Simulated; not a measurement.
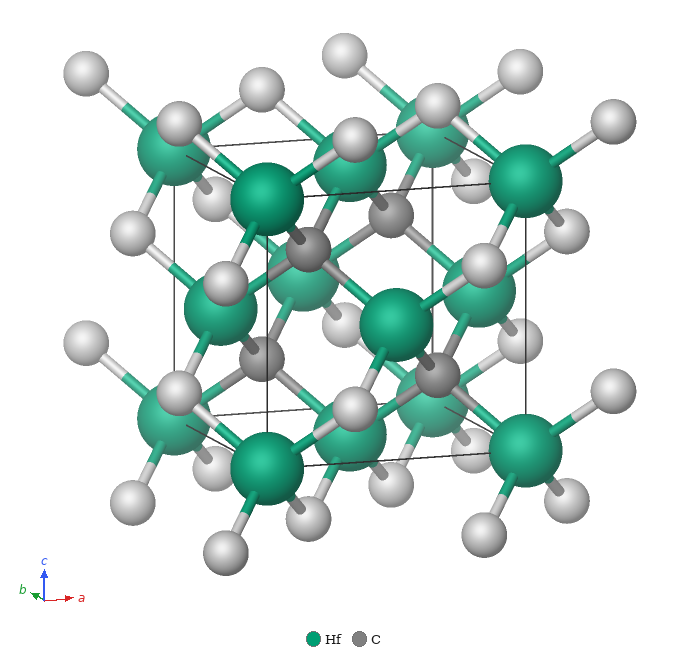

A ball-and-stick rendering, viewed slightly off an axis. The wireframe shows the conventional unit cell. Neighbours across the faces are drawn wherever a bond reaches them, in fainter colours. Cell: a = 5.03 Å, b = 5.03 Å, c = 5.03 Å, α = 90.00°, β = 90.00°, γ = 90.00°.

The initial geometry was a structure type filled with these elements by a generator (whether the compound takes this form wasn't checked). Earlier steps of the study may have refined or changed the cell and positions. The program was used for an electronic-structure calculation on it.

Question: Describe the crystal.

Answer: The stoichiometry is HfC. It belongs to space group F-43m (No. 216) and has a face-centred cubic lattice. Type of structure: zinc blende (sphalerite type). Cell content 4 Hf, 4 C; Z = 4. The Hf atoms are each bonded to four C in a tetrahedral arrangement at about 2.2 Å. Each C has four Hf in a tetrahedral arrangement at about 2.2 Å. Some metal-metal contacts may not be counted. The bonds build a three-dimensional framework.

Setup: DFT r2SCAN, scalar-relativistic, plane waves, PAW; E_cut = 500 eV, k-points about 0.18 Å⁻¹ apart, Gaussian smearing of 0.05 eV, no spin polarisation.

Question: Is the electronic structure metallic or gapped?

Answer: A semiconductor at this level, with a gap of 0.57 eV, direct.

Question: What are the atomic charges by Bader's partition?

Answer: Hf +2.06 e; C -2.06 e.

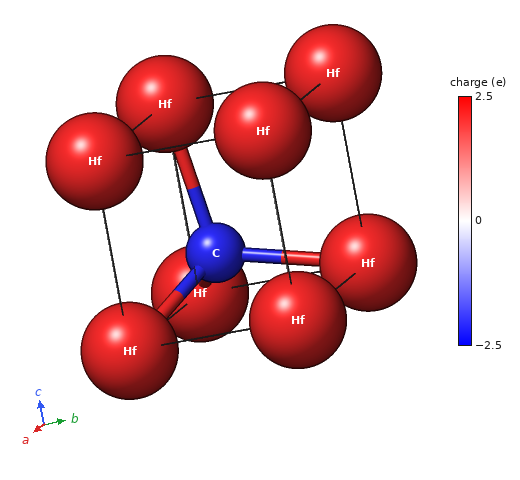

The atoms coloured by those charges. The run's cell of 2 atoms is drawn, so axes and origin can differ from the first picture.

Question: Is this an equilibrium geometry for the method given?

Answer: Yes. All forces vanish to within 0.01 eV/Å. The pressure is 0.1 GPa, close to zero.

Cost: a run of the r2SCAN single point behind this (2 atoms in its input) took 31 s (wall time) on 2 threads of Arm Neoverse V1, with a peak memory of 0.46 GiB. Command: `dft run input.yaml --threads 2 --pin off --max-ram 2662MiB --backend cpu --events-out ev --progress --plain --runs-dir out`. The host was shared, so the time is rough. The program was a development build.
